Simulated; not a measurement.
A series of calculations on HRu12

## 1. Relaxation

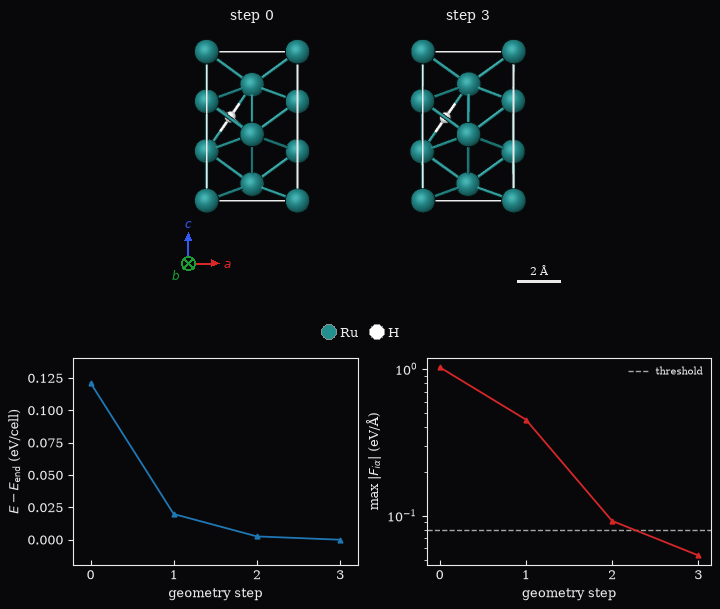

First and last geometry of a relaxation of a defect cell of composition HRu$_{12}$, with the history of the run. Style: ball-and-stick. Shown: the cell of the calculation, reduced to other axes, along the b axis. Lengths and directions refer to the drawn axes.

It is an interstitial H in hcp Ru. The run prepares the start of a later molecular dynamics calculation, from a guessed geometry.

Computed with DFT PBE, scalar-relativistic, plane waves, PAW.

Input
```yaml
accuracy: low
crystal:
  lattice:
    - [5.4, 0.0, 0.0]
    - [-4.05, 7.014806, 0.0]
    - [0.0, 0.0, 4.2768]
  atoms:
    - { symbol: Ru, position: [0.0, 0.0, 0.0] }
    - { symbol: Ru, position: [0.1666667, 0.2222222, 0.5] }
    - { symbol: Ru, position: [0.0, 0.3333333, 0.0] }
    - { symbol: Ru, position: [0.1666667, 0.5555556, 0.5] }
    - { symbol: Ru, position: [0.0, 0.6666667, 0.0] }
    - { symbol: Ru, position: [0.1666667, 0.8888889, 0.5] }
    - { symbol: Ru, position: [0.5, 0.0, 0.0] }
    - { symbol: Ru, position: [0.6666667, 0.2222222, 0.5] }
    - { symbol: Ru, position: [0.5, 0.3333333, 0.0] }
    - { symbol: Ru, position: [0.6666667, 0.5555556, 0.5] }
    - { symbol: Ru, position: [0.5, 0.6666667, 0.0] }
    - { symbol: Ru, position: [0.6666667, 0.8888889, 0.5] }
    - { symbol: H, position: [0.8232835, 0.4381312, 0.739319] }
basis:
  ecutwfc: 420.0
kpoints:
  mp_grid: { grid: [2, 2, 3] }
hamiltonian:
  xc: pbe
scf:
  occupations: { method: fermi_dirac, width: 0.05 }
  lower_state_search: "off"
relax:
  f_tol: 0.08
  max_steps: 25
  adjacent_minimum: "off"
output:
  write_density: true
  write_potential: true
  elf: true
  volumetric_format: npy
```

Run as
```bash
dft run input.yaml --threads 2 --pin off --max-ram 5120MiB --backend cpu --events-out ev --progress --plain --runs-dir out
```

### Read the history and describe the run.

It converged. Over 3 geometry steps the energy falls by 0.121 eV per cell of the calculation. Largest force component: 1 eV/Å at the start, 0.054 eV/Å at the end. The largest move is that of H13, 0.066 Å roughly along [−2 1 −1]. Largest moves by element: H 0.066 Å, Ru 0.043 Å. The cell doesn't change. Among the contacts that change: Ru8–H13 1.828 → 1.927 Å, Ru3–Ru9 2.700 → 2.767 Å, Ru3–Ru9 (another image) 2.700 → 2.633 Å, Ru10–H13 1.863 → 1.929 Å. Among the angles between lasting bonds that change: Ru3–H13–Ru10 176.1° → 179.8°, Ru8–H13–Ru10 94.0° → 90.7°, Ru3–H13–Ru5 88.4° → 90.9°. Cost: 24 s on 2 threads of Arm Neoverse V2, with other jobs on the host, peak memory 0.59 GiB.

Limits of the set-up: the k-point mesh may be coarse for a cell with partly filled bands; the program's low-accuracy preset was used; the periodic images lie only 4.3 Å apart, so the values are limited by the cell's size.

## 2. Dynamics

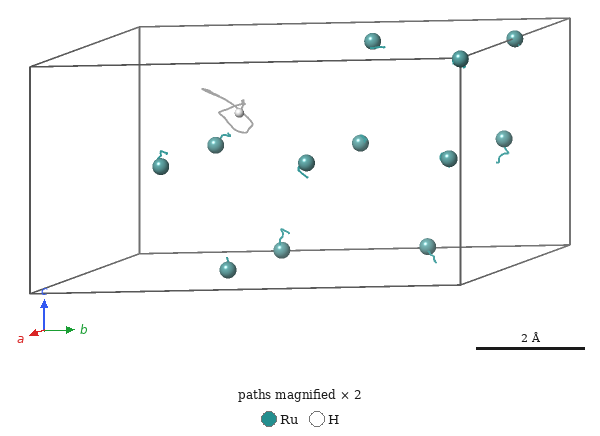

First-principles dynamics of Ru with an interstitial H (13 atoms in the cell), 70 fs long. Lines trace each atom's path, in the colour of its element; spheres stand at the starting positions. The excursions are magnified 2 times. Seen slightly off an axis in the simulation cell.

All numbers below come from DFT PBE, scalar-relativistic, plane waves, PAW. Run with plane-wave cutoff 420 eV; k-point mesh 2 × 2 × 3; Fermi-Dirac smearing 0.05 eV; low-accuracy preset; Langevin thermostat (NVT); set temperature 1200 K; time step 0.5 fs; friction 0.02 per fs.

Input file:
```yaml
accuracy: low
crystal:
  lattice:
    - [5.4, 0.0, 0.0]
    - [-4.05, 7.014806, 0.0]
    - [0.0, 0.0, 4.2768]
  atoms:
    - { symbol: Ru, position: [-0.0011451, -0.0008128, -0.00372127] }
    - { symbol: Ru, position: [0.1617101, 0.21829406, 0.49835833] }
    - { symbol: Ru, position: [0.00493195, 0.3319549, 0.00348482] }
    - { symbol: Ru, position: [0.17355265, 0.5574133, 0.49651691] }
    - { symbol: Ru, position: [0.00238971, 0.67011564, 0.00567748] }
    - { symbol: Ru, position: [0.16590074, 0.88912089, 0.50093] }
    - { symbol: Ru, position: [0.49911024, -0.00122916, -0.00344042] }
    - { symbol: Ru, position: [0.66294535, 0.21807468, 0.49272488] }
    - { symbol: Ru, position: [0.49150126, 0.33064441, 0.00221277] }
    - { symbol: Ru, position: [0.66051833, 0.55596352, 0.49519623] }
    - { symbol: Ru, position: [0.50357213, 0.66966197, -0.00064981] }
    - { symbol: Ru, position: [0.66608321, 0.88865542, 0.50186768] }
    - { symbol: H, position: [0.83221313, 0.44360777, 0.75016141] }
basis:
  ecutwfc: 420.0
kpoints:
  mp_grid: { grid: [2, 2, 3] }
hamiltonian:
  xc: pbe
scf:
  occupations: { method: fermi_dirac, width: 0.05 }
  lower_state_search: "off"
md:
  timestep: 0.5
  n_steps: 140
  ensemble: nvt_langevin
  temperature: 1200.0
  initial_velocities: maxwell_boltzmann
  seed: 333965
  friction: 0.02
```

Command:
```bash
dft run input.yaml --threads 2 --pin off --max-ram 5120MiB --backend cpu --events-out ev --progress --plain --runs-dir out
```

### How do the atoms move?

Root-mean-square distances from the starting positions over the second half, with the common drift of all atoms taken out: H 0.26 Å, Ru 0.16 Å. The run lasts only 70 fs, too short to tell vibration from diffusion.

Limits of the set-up: the k-point mesh may be coarse for a cell with partly filled bands; the program's low-accuracy preset was used; the periodic images lie only 4.3 Å apart, so the values are limited by the cell's size.

Cost: 9.2 min on 2 threads of Arm Neoverse V2 (shared host), peak memory 0.61 GiB.

## 3. Dynamics

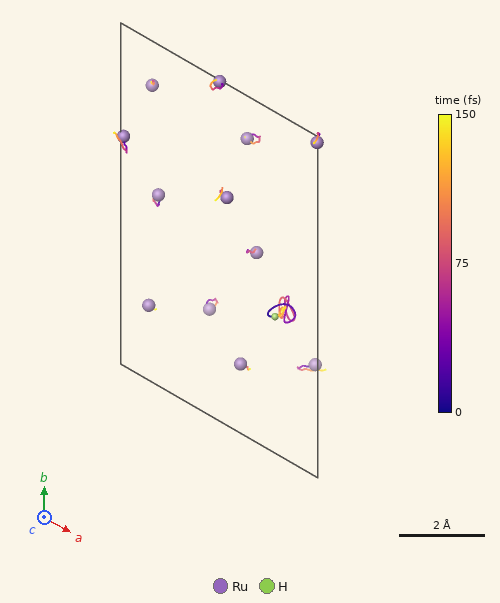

A Born-Oppenheimer molecular dynamics run of Ru with an interstitial H (13 atoms in the cell), 150 fs long. It starts from the last geometry of an earlier run, with fresh velocities. Lines trace each atom's path, coloured by time; spheres stand at the starting positions. Seen along the c axis in the simulation cell.

These are results of an electronic-structure code, DFT PBE, scalar-relativistic, plane waves, PAW, not measurements. Set-up: plane-wave cutoff 420 eV; k-point mesh 2 × 2 × 3; Fermi-Dirac smearing 0.05 eV; low-accuracy preset; Nosé-Hoover thermostat (NVT); set temperature 1680 K; time step 0.75 fs; thermostat time 10.0 fs.

Question: What do the traces tell about the motion?

Answer: In the second half of the run the atoms are, in the root-mean-square, this far from where they began (common drift taken out): H 0.39 Å, Ru 0.26 Å. The run lasts only 150 fs, too short to tell vibration from diffusion. The conserved quantity stays between −0.044 and 0.17 meV per atom of its start. A straight-line fit has a slope that amounts to −0.047 meV per atom over 150 fs (under 0.1 % of the mean kinetic energy), and the ripple about it is 0.1 % of the kinetic energy's fluctuation. With a drift under 2 % and a ripple under 7 %, the integration is accurate. The thermostat's time constant is so short that it disturbs the motion.

Limits of the set-up: the k-point mesh may be coarse for a cell with partly filled bands; the program's low-accuracy preset was used; the periodic images lie only 4.3 Å apart, so the values are limited by the cell's size.
